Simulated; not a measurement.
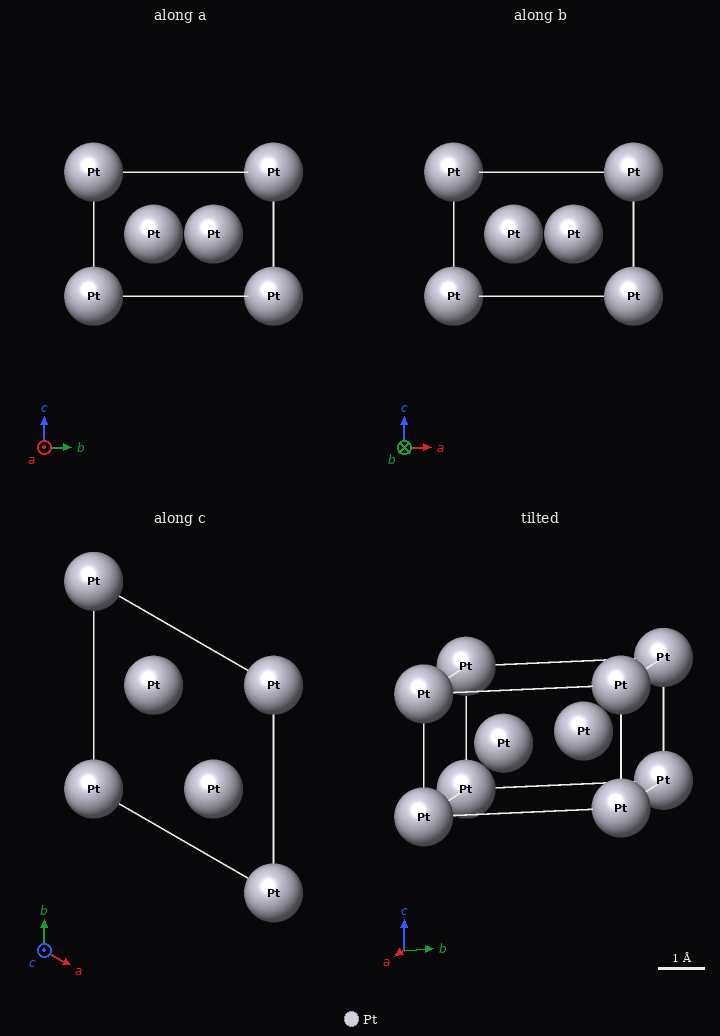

Spheres-only drawing of the structure, looking along the a axis, along the b axis, along the c axis and slightly off an axis. The conventional unit cell is drawn as a box.

Lattice parameters: a = 4.529 Å, b = 4.529 Å, c = 2.706 Å, α = 90.00°, β = 90.00°, γ = 120.00°. Put a along x and b in the xy plane.

> From the views, write a POSCAR file.

```
Pt
1.0
     4.529    0.000    0.000
    -2.264    3.922    0.000
     0.000    0.000    2.706
Pt
3
Direct
  0.0000 0.0000 0.0000
  0.6667 0.3333 0.5000
  0.3333 0.6667 0.5000
```

The model was built from a structure type filled with this element by a generator (whether the element takes this form wasn't checked). Earlier steps of the study, as a rule a relaxation of our own, may have changed the cell and positions, so they can lie some per cent off the listed ones. It went into a calculation with the program.

The PBE single point behind this (6 atoms in its input) took 29 s of wall time on one thread of Intel Xeon at 2.5 GHz (Skylake/Cascade Lake), with a peak memory of 0.53 GiB. The host was shared, so the time is rough. The program was a development build.
